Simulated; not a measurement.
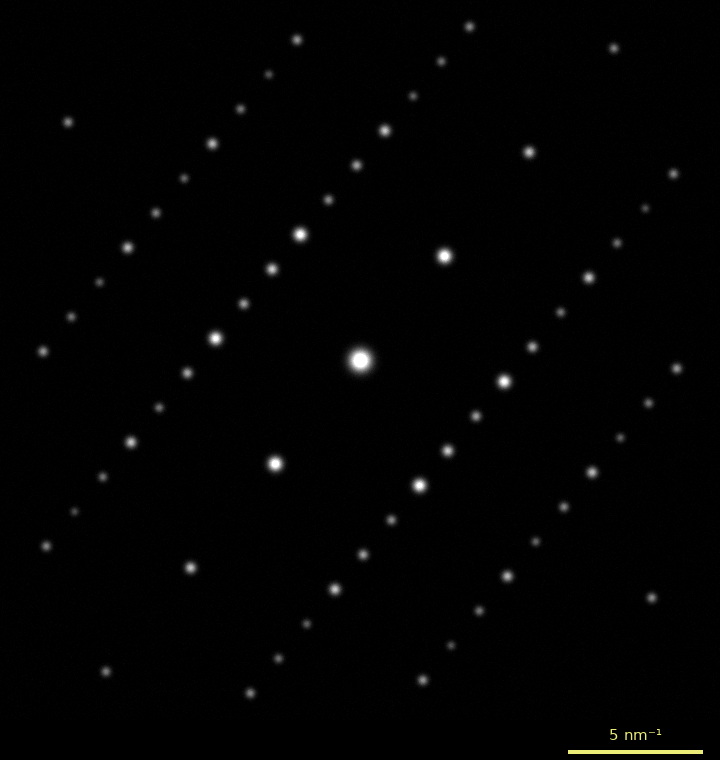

The pattern is a kinematic simulation for 300 kV electrons (no multiple scattering; isotropic B = 0.5 Å²).

Read the repeat vectors of the pattern off the scale bar.

Answer. The spots form an oblique net whose two shortest vectors correspond to d = 5.97 Å and 2.11 Å, 83.2° apart.

What is the point symmetry of the pattern, intensities included?

Answer. 2.

Which crystal and zone produced it?

Answer. This cannot be fixed from one zone alone; the pattern is [100] of Co, space group R-3m (No. 166), a = 2.454 Å, c = 17.911 Å (hexagonal axes). The net vectors are 0 0 3 (itself too weak to see) and 0 -1 1. Structure: the end point of a relaxation with DFT PBEsol, scalar-relativistic, plane waves, PAW; the starting structure was generated, so it need not be a known form of this composition.

Time and hardware: the PBEsol cell relaxation behind this (3 atoms in its input) took 7.8 min of wall time on one thread (processor not recorded). The program was a development build.
